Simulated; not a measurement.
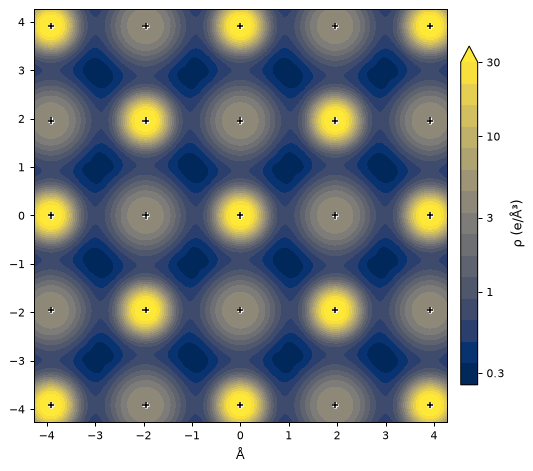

The valence pseudo-density on a plane through atoms (crosses mark nuclei in the plane).

Level of theory: DFT LDA, scalar-relativistic, plane waves, PAW.

Candidates:
A. GaN, a = 3.92 Å, b = 3.92 Å, c = 3.92 Å, α = 90.00°, β = 90.00°, γ = 90.00°. Space group Fm-3m; a generated structure, not necessarily the stable one; changed on purpose from its base cell (volume × 0.8); computed pressure about 75 GPa in this cell.
B. Ru28O (slab), a = 5.41 Å, b = 5.41 Å, c = 30.25 Å, α = 90.00°, β = 90.00°, γ = 60.00°. Computed without spin polarisation.
C. ZnS, a = 4.96 Å, b = 4.96 Å, c = 4.96 Å, α = 90.00°, β = 90.00°, γ = 90.00°. Space group Fm-3m; a generated structure, not necessarily the stable one; changed on purpose from its base cell (volume × 0.94).

Which candidate gave the map?

Candidate A: GaN on the (010) plane of the conventional cell, which holds Ga and N. Ga–N (1.96 Å): the density is about 0.71 e/Å³ at the midpoint.

Wall times: LDA single point (2 runs, 2 atoms), 3.4 to 6.5 s each on one thread of Intel Xeon Platinum 8259CL (Skylake/Cascade Lake); LDA relaxation (29 atoms), 2.9 min on 8 threads of Intel Xeon 6975P-C (Granite Rapids). Each time covers all that its run computed. The hosts were shared with other jobs. The program was a development build.
